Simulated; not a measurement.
# Conductance against length: 1,4-phenylene with amine ends, between Au (111) faces with adatoms, and longer members

How fast does the conductance fall as the molecule grows?

Calculated with an electronic-structure code; DFT PBE, plane waves, PAW; relaxation of a junction, electrodes held but for their tips, in the first sound run; inputs show where later runs differ.

## (1) The structure

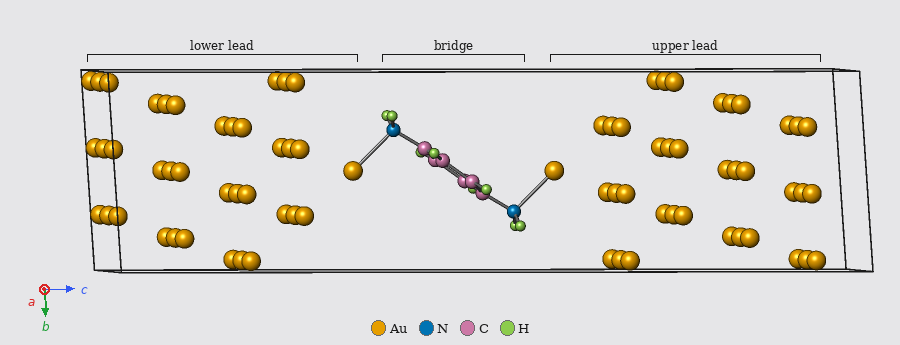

The cell as given, from the side, with the c axis across the page (gold orange, nitrogen blue, carbon pink, hydrogen green).

The cell holds 90 atoms: 74 Au, 2 N, 6 C and 8 H. Its edges and angles: a = 8.825 Å, b = 8.825 Å, c = 29.061 Å, α = 90.0°, β = 90.0°, γ = 60.0°. Electrodes: Au (111) 3x3 face with an adatom; the apex atoms were set 7.782 Å apart; the free molecule is Nc1ccc(N)cc1. Regions: lower lead, 37 atoms (37 Au); bridge, 16 atoms (2 N, 6 C and 8 H); upper lead, 37 atoms (37 Au). The structure is stacked along c, and the current runs across the ab planes.

## (2) Relaxing the junction, 90 atoms, molecule oligophenyl 1, amine ends, units 1

The bridge and the electrodes' tips relax, while 72 atoms stay at the lead's spacing, so that the ends still repeat as a lead.

input.yaml

```yaml
crystal:
  lattice:
    - [8.8246926292, 0.0, 0.0]
    - [4.4123463146, 7.6424079975, 0.0]
    - [0.0, 0.0, 29.0614331031]
  atoms:
    - { symbol: Au, position: [0.722222222, 0.722222222, 0.0] }
    - { symbol: Au, position: [0.722222222, 0.055555556, 0.0] }
    - { symbol: Au, position: [0.722222222, 0.388888889, 0.0] }
    - { symbol: Au, position: [0.055555556, 0.722222222, 0.0] }
    - { symbol: Au, position: [0.055555556, 0.055555556, 0.0] }
    - { symbol: Au, position: [0.055555556, 0.388888889, 0.0] }
    - { symbol: Au, position: [0.388888889, 0.722222222, 0.0] }
    - { symbol: Au, position: [0.388888889, 0.055555556, 0.0] }
    - { symbol: Au, position: [0.388888889, 0.388888889, 0.0] }
    - { symbol: Au, position: [0.833333333, 0.833333333, 0.082644827] }
    - { symbol: Au, position: [0.833333333, 0.166666667, 0.082644827] }
    - { symbol: Au, position: [0.833333333, 0.5, 0.082644827] }
    - { symbol: Au, position: [0.166666667, 0.833333333, 0.082644827] }
    - { symbol: Au, position: [0.166666667, 0.166666667, 0.082644827] }
    - { symbol: Au, position: [0.166666667, 0.5, 0.082644827] }
    - { symbol: Au, position: [0.5, 0.833333333, 0.082644827] }
    - { symbol: Au, position: [0.5, 0.166666667, 0.082644827] }
    - { symbol: Au, position: [0.5, 0.5, 0.082644827] }
    - { symbol: Au, position: [0.944444444, 0.944444444, 0.165289655] }
    - { symbol: Au, position: [0.944444444, 0.277777778, 0.165289655] }
    - { symbol: Au, position: [0.944444444, 0.611111111, 0.165289655] }
    - { symbol: Au, position: [0.277777778, 0.944444444, 0.165289655] }
    - { symbol: Au, position: [0.277777778, 0.277777778, 0.165289655] }
    - { symbol: Au, position: [0.277777778, 0.611111111, 0.165289655] }
    - { symbol: Au, position: [0.611111111, 0.944444444, 0.165289655] }
    - { symbol: Au, position: [0.611111111, 0.277777778, 0.165289655] }
    - { symbol: Au, position: [0.611111111, 0.611111111, 0.165289655] }
    - { symbol: Au, position: [0.055555556, 0.055555556, 0.247934482] }
    - { symbol: Au, position: [0.055555556, 0.388888889, 0.247934482] }
    - { symbol: Au, position: [0.055555556, 0.722222222, 0.247934482] }
    - { symbol: Au, position: [0.388888889, 0.055555556, 0.247934482] }
    - { symbol: Au, position: [0.388888889, 0.388888889, 0.247934482] }
    - { symbol: Au, position: [0.388888889, 0.722222222, 0.247934482] }
    - { symbol: Au, position: [0.722222222, 0.055555556, 0.247934482] }
    - { symbol: Au, position: [0.722222222, 0.388888889, 0.247934482] }
    - { symbol: Au, position: [0.722222222, 0.722222222, 0.247934482] }
    - { symbol: Au, position: [0.5, 0.5, 0.324794171] }
    - { symbol: "N", position: [0.602628075, 0.294681014, 0.378583829] }
    - { symbol: C, position: [0.55600678, 0.387952084, 0.420014722] }
    - { symbol: C, position: [0.662467299, 0.446760889, 0.439081182] }
    - { symbol: C, position: [0.609271724, 0.553184527, 0.478273878] }
    - { symbol: C, position: [0.443992944, 0.612048127, 0.497340443] }
    - { symbol: C, position: [0.337532371, 0.553239471, 0.478273938] }
    - { symbol: C, position: [0.390727975, 0.446815815, 0.439081245] }
    - { symbol: "N", position: [0.397371772, 0.705319067, 0.538771365] }
    - { symbol: H, position: [0.733783158, 0.223414225, 0.373359101] }
    - { symbol: H, position: [0.542698462, 0.223453186, 0.373359038] }
    - { symbol: H, position: [0.789105886, 0.408769068, 0.423949649] }
    - { symbol: H, position: [0.697951756, 0.591133084, 0.493405301] }
    - { symbol: H, position: [0.210893686, 0.591231424, 0.493405415] }
    - { symbol: H, position: [0.302047897, 0.40886743, 0.42394979] }
    - { symbol: H, position: [0.457301417, 0.776546833, 0.543996142] }
    - { symbol: H, position: [0.266216658, 0.776585777, 0.543996152] }
    - { symbol: Au, position: [0.5, 0.5, 0.592561001] }
    - { symbol: Au, position: [0.277777778, 0.277777778, 0.669420691] }
    - { symbol: Au, position: [0.277777778, 0.611111111, 0.669420691] }
    - { symbol: Au, position: [0.277777778, 0.944444444, 0.669420691] }
    - { symbol: Au, position: [0.611111111, 0.277777778, 0.669420691] }
    - { symbol: Au, position: [0.611111111, 0.611111111, 0.669420691] }
    - { symbol: Au, position: [0.611111111, 0.944444444, 0.669420691] }
    - { symbol: Au, position: [0.944444444, 0.277777778, 0.669420691] }
    - { symbol: Au, position: [0.944444444, 0.611111111, 0.669420691] }
    - { symbol: Au, position: [0.944444444, 0.944444444, 0.669420691] }
    - { symbol: Au, position: [0.388888889, 0.388888889, 0.752065518] }
    - { symbol: Au, position: [0.388888889, 0.722222222, 0.752065518] }
    - { symbol: Au, position: [0.388888889, 0.055555556, 0.752065518] }
    - { symbol: Au, position: [0.722222222, 0.388888889, 0.752065518] }
    - { symbol: Au, position: [0.722222222, 0.722222222, 0.752065518] }
    - { symbol: Au, position: [0.722222222, 0.055555556, 0.752065518] }
    - { symbol: Au, position: [0.055555556, 0.388888889, 0.752065518] }
    - { symbol: Au, position: [0.055555556, 0.722222222, 0.752065518] }
    - { symbol: Au, position: [0.055555556, 0.055555556, 0.752065518] }
    - { symbol: Au, position: [0.5, 0.5, 0.834710345] }
    - { symbol: Au, position: [0.5, 0.833333333, 0.834710345] }
    - { symbol: Au, position: [0.5, 0.166666667, 0.834710345] }
    - { symbol: Au, position: [0.833333333, 0.5, 0.834710345] }
    - { symbol: Au, position: [0.833333333, 0.833333333, 0.834710345] }
    - { symbol: Au, position: [0.833333333, 0.166666667, 0.834710345] }
    - { symbol: Au, position: [0.166666667, 0.5, 0.834710345] }
    - { symbol: Au, position: [0.166666667, 0.833333333, 0.834710345] }
    - { symbol: Au, position: [0.166666667, 0.166666667, 0.834710345] }
    - { symbol: Au, position: [0.611111111, 0.611111111, 0.917355173] }
    - { symbol: Au, position: [0.611111111, 0.944444444, 0.917355173] }
    - { symbol: Au, position: [0.611111111, 0.277777778, 0.917355173] }
    - { symbol: Au, position: [0.944444444, 0.611111111, 0.917355173] }
    - { symbol: Au, position: [0.944444444, 0.944444444, 0.917355173] }
    - { symbol: Au, position: [0.944444444, 0.277777778, 0.917355173] }
    - { symbol: Au, position: [0.277777778, 0.611111111, 0.917355173] }
    - { symbol: Au, position: [0.277777778, 0.944444444, 0.917355173] }
    - { symbol: Au, position: [0.277777778, 0.277777778, 0.917355173] }
kpoints:
  mp_grid: { grid: [2, 2, 1] }
scf:
  occupations: { method: fermi_dirac, width: 0.1 }
hamiltonian:
  xc: pbe
relax:
  constraints:
    - { sites: [0, 1, 2, 3, 4, 5, 6, 7, 8, 9, 10, 11, 12, 13, 14, 15, 16, 17, 18, 19, 20, 21, 22, 23, 24, 25, 26, 27, 28, 29, 30, 31, 32, 33, 34, 35, 54, 55, 56, 57, 58, 59, 60, 61, 62, 63, 64, 65, 66, 67, 68, 69, 70, 71, 72, 73, 74, 75, 76, 77, 78, 79, 80, 81, 82, 83, 84, 85, 86, 87, 88, 89] }
  f_tol: 0.05
  max_steps: 35
```

Launch:

```
$ dft run input.yaml --threads 16 --pin off --max-ram 61440MiB --backend cuda --events-out ev --progress --plain --runs-dir out --max-vram 78GiB
```

Numbers of over 12 decimals in the logs are rounded to 6 here.

What it wrote:

```text
Warning: the atoms were moved onto the symmetric positions of the space group found under crystal.symmetry.tolerance 1.0e-5 (fractional; no operation is sought that the atoms, as they stand in a round, miss by more than twice it, and no atom is moved by as much as it), and the run uses the moved positions. Before a round's move an operation carried an atom to 4.78e-6 Å from where it should land, the largest such dist [...]
[...]
SCF 1 converged in 7 iterations: F = -975443.090730 eV  dr2 = 7.64e-6
[...]
SCF 2 converged in 6 iterations: F = -975443.258478 eV  dr2 = 3.42e-6
[...]
SCF 3 converged in 5 iterations: F = -975443.327888 eV  dr2 = 4.63e-6
[...]
SCF 4 converged in 5 iterations: F = -975443.329939 eV  dr2 = 6.95e-7
[...]
SCF 5 converged in 6 iterations: F = -975443.334737 eV  dr2 = 5.79e-8
[...]
SCF 6 converged in 4 iterations: F = -975443.335493 eV  dr2 = 2.26e-6
[...]
SCF 7 converged in 3 iterations: F = -975443.335494 eV  dr2 = 5.40e-8
[...]
SCF converged after 3 iterations
[...]
- { symbol: Au, position: [0.388889, 0.388889, 0.247934] }
    - { symbol: Au, position: [0.388889, 0.722222, 0.247934] }
    - { symbol: Au, position: [0.722222, 0.055555556, 0.247934] }
    - { symbol: Au, position: [0.722222, 0.388889, 0.247934] }
    - { symbol: Au, position: [0.722222, 0.722222, 0.247934] }
    - { symbol: Au, position: [0.493836, 0.512324, 0.320539] }
    - { symbol: N, position: [0.597502, 0.304950, 0.376622] }
    - { symbol: C, position: [0.552321, 0.395333, 0.419431] }
    - { symbol: C, position: [0.663340, 0.447834, 0.439118] }
    - { symbol: C, position: [0.611211, 0.552118, 0.478237] }
    - { symbol: C, position: [0.447679, 0.604667, 0.497924] }
    - { symbol: C, position: [0.336660, 0.552166, 0.478237] }
    - { symbol: C, position: [0.388789, 0.447882, 0.439118] }
    - { symbol: N, position: [0.402498, 0.695050, 0.540733] }
    - { symbol: H, position: [0.728820, 0.230743, 0.370862] }
    - { symbol: H, position: [0.540357, 0.230775, 0.370862] }
    - { symbol: H, position: [0.789609, 0.409287, 0.423282] }
    - { symbol: H, position: [0.698960, 0.590628, 0.494073] }
    - { symbol: H, position: [0.210391, 0.590713, 0.494073] }
    - { symbol: H, position: [0.301040, 0.409372, 0.423282] }
    - { symbol: H, position: [0.459643, 0.769225, 0.546493] }
    - { symbol: H, position: [0.271180, 0.769257, 0.546493] }
    - { symbol: Au, position: [0.506164, 0.487676, 0.596816] }
    - { symbol: Au, position: [0.277778, 0.277778, 0.669421] }
    - { symbol: Au, position: [0.277777778, 0.611111, 0.669421] }
    - { symbol: Au, position: [0.277778, 0.944444, 0.669421] }
    - { symbol: Au, position: [0.611111, 0.277778, 0.669421] }
    - { symbol: Au, position: [0.611111, 0.611111, 0.669421] }
    - { symbol: Au, position: [0.611111111, 0.944444, 0.669421] }
    - { symbol: Au, position: [0.944444, 0.277778, 0.669421] }
    - { symbol: Au, position: [0.944444, 0.611111, 0.669421] }
    - { symbol: Au, position: [0.944444, 0.944444, 0.669421] }
    - { symbol: Au, position: [0.388889, 0.388889, 0.752066] }
    - { symbol: Au, position: [0.388889, 0.722222, 0.752066] }
    - { symbol: Au, position: [0.388889, 0.055555556, 0.752066] }
    - { symbol: Au, position: [0.722222, 0.388889, 0.752066] }
    - { symbol: Au, position: [0.722222, 0.722222, 0.752066] }
    - { symbol: Au, position: [0.722222, 0.055555556, 0.752066] }
    - { symbol: Au, position: [0.055556, 0.388889, 0.752066] }
    - { symbol: Au, position: [0.055556, 0.722222, 0.752066] }
    - { symbol: Au, position: [0.055556, 0.055555556, 0.752066] }
    - { symbol: Au, position: [0.5, 0.5, 0.834710] }
    - { symbol: Au, position: [0.500000, 0.833333, 0.834710] }
    - { symbol: Au, position: [0.5, 0.166667, 0.834710] }
    - { symbol: Au, position: [0.833333, 0.5, 0.834710] }
    - { symbol: Au, position: [0.833333, 0.833333, 0.834710] }
    - { symbol: Au, position: [0.833333, 0.166667, 0.834710] }
    - { symbol: Au, position: [0.166667, 0.5, 0.834710] }
    - { symbol: Au, position: [0.166667, 0.833333, 0.834710] }
    - { symbol: Au, position: [0.166667, 0.166667, 0.834710] }
    - { symbol: Au, position: [0.611111, 0.611111, 0.917355] }
    - { symbol: Au, position: [0.611111111, 0.944444, 0.917355] }
    - { symbol: Au, position: [0.611111, 0.277778, 0.917355] }
    - { symbol: Au, position: [0.944444, 0.611111, 0.917355] }
    - { symbol: Au, position: [0.944444, 0.944444, 0.917355] }
    - { symbol: Au, position: [0.944444, 0.277778, 0.917355] }
    - { symbol: Au, position: [0.277777778, 0.611111, 0.917355] }
    - { symbol: Au, position: [0.277778, 0.944444, 0.917355] }
    - { symbol: Au, position: [0.277778, 0.277778, 0.917355] }
```

Wall time 11 s (1 × NVIDIA GB200 with 16 threads of Arm Neoverse V2, shared host); peak memory 1.9 GiB.

The steps of the relaxation:

| step | energy less that of the first step (eV) | largest force component (eV/Å) |
| --- | --- | --- |
| 1 | 0.0000 | 1.2678 |
| 2 | -0.1677 | 0.7931 |
| 3 | -0.2372 | 0.2162 |
| 4 | -0.2392 | 0.1224 |
| 5 | -0.2440 | 0.1293 |
| 6 | -0.2448 | 0.0367 |
| 7 | -0.2448 | 0.0367 |

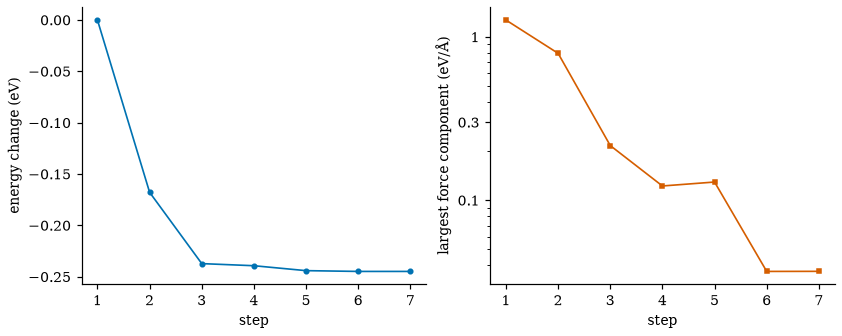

Energy and largest force along the relaxation.

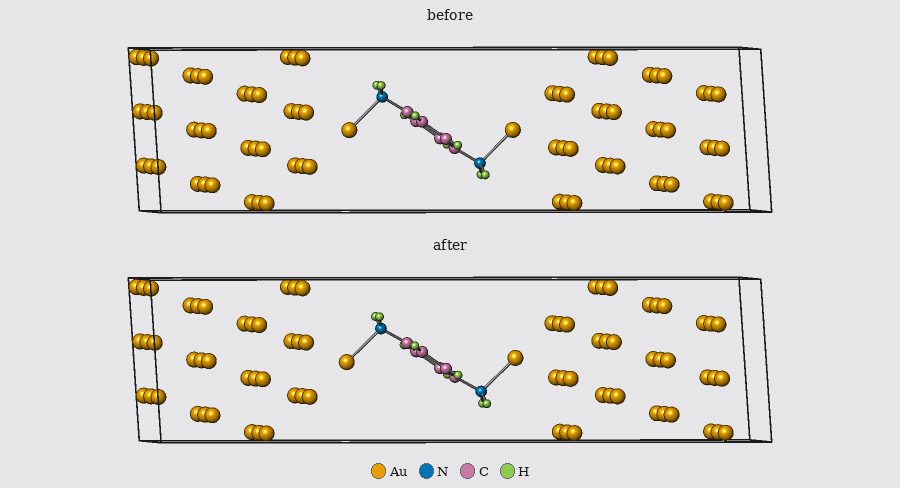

Before and after, at one scale.

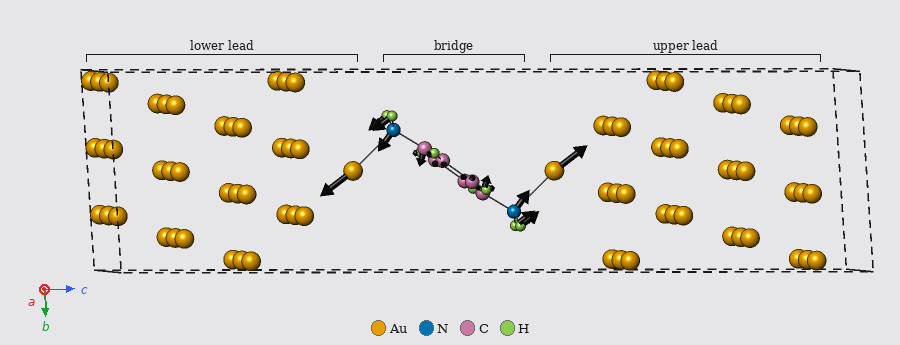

Displacements in the relaxation, exaggerated; the longest in the cell stands for 0.16 Å.

The atoms that moved most (Å):

| atom | dx | dy | dz | length |
| --- | --- | --- | --- | --- |
| Au37 | 0.000 | 0.094 | -0.124 | 0.155 |
| Au54 | 0.000 | -0.094 | 0.124 | 0.155 |
| N45 | 0.000 | -0.078 | 0.057 | 0.097 |
| N38 | 0.000 | 0.078 | -0.057 | 0.097 |
| H46 | -0.011 | 0.056 | -0.073 | 0.092 |
| H53 | 0.011 | -0.056 | 0.073 | 0.092 |
| H47 | 0.012 | 0.056 | -0.073 | 0.092 |
| H52 | -0.012 | -0.056 | 0.073 | 0.092 |

Numbers from this step:

```
energy at zero smearing : -975442.7312 eV
```

The largest force component on a free atom ends at 0.037 eV/Å, under the limit of 0.05. The apex atoms end 8.03 Å apart, and their nearest bridge atoms lie at 2.27 Å (Au–N) and 2.27 Å (Au–N).

(Continued in part 2 of 5.)

[Logs are printed without paths, hosts, clocks, repeated set-up lines and the standing remarks that a program may print on its own settings, such as how far it seeks lower states.]

[Hosts, paths, dates, database ids (printed as entryN), source tags and the programs' standing remarks are cut or masked in the printed files.]
